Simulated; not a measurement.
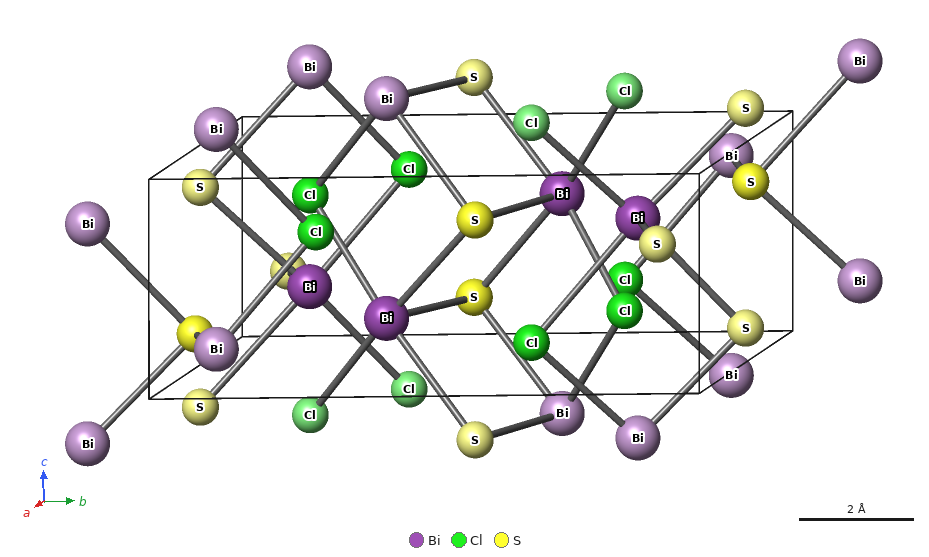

Ball-and-stick drawing of the structure, looking slightly off an axis. The simulation cell is drawn as a box. The bonded neighbours beyond the faces are included, in fainter colours.

```yaml
crystal:
  lattice:
    - [7.79096, 0.02399, 0.00367]
    - [0.03075, 9.96141, 0.20762]
    - [0.00191, 0.08414, 3.92146]
  atoms:
    - { symbol: Bi, position: [0.13444, 0.14523, 0.26175] }
    - { symbol: Bi, position: [0.86323, 0.86519, 0.76183] }
    - { symbol: Bi, position: [0.63256, 0.36940, 0.25344] }
    - { symbol: Bi, position: [0.35436, 0.64125, 0.73424] }
    - { symbol: Cl, position: [0.51176, 0.78133, 0.24255] }
    - { symbol: Cl, position: [0.50018, 0.20851, 0.78062] }
    - { symbol: Cl, position: [0.01420, 0.69754, 0.24328] }
    - { symbol: Cl, position: [0.99042, 0.30155, 0.74973] }
    - { symbol: S, position: [0.77702, 0.04627, 0.23264] }
    - { symbol: S, position: [0.22888, 0.96264, 0.74524] }
    - { symbol: S, position: [0.27889, 0.46873, 0.24602] }
    - { symbol: S, position: [0.72339, 0.54573, 0.72207] }
```

The numbers come from DFT, PAW plane waves, PBE, using a basis cut at 420 eV, a 3×2×5 sampling of the Brillouin zone, Fermi-Dirac smearing of 0.034 eV, no spin polarisation.

Q: Give the Bader charge of each element.

A: Bi +1.36 to +1.42 e; S -0.76 e; Cl -0.62 e.

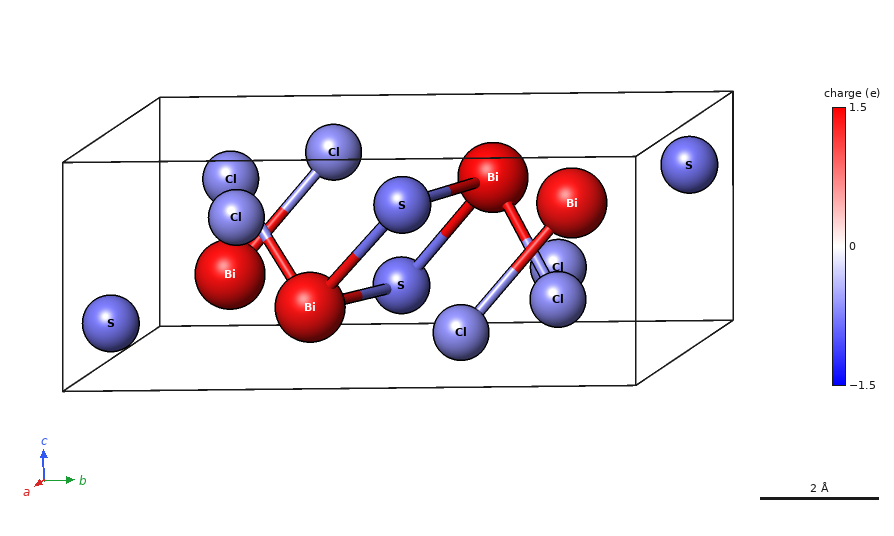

The atoms coloured by those charges.

About the cell: it is a known structure type with the cell strained and the atoms shaken on purpose, and it is unrelaxed. A calculation with the program used it as input.

At this level of theory the cell isn't at rest (force components up to 1.6 eV/Å), so its distances can differ from those at equilibrium, the more so the softer the solid.

The run behind this (12 atoms in its input) took 59 s (wall time) on 2 threads (processor not recorded). The program was a development build.
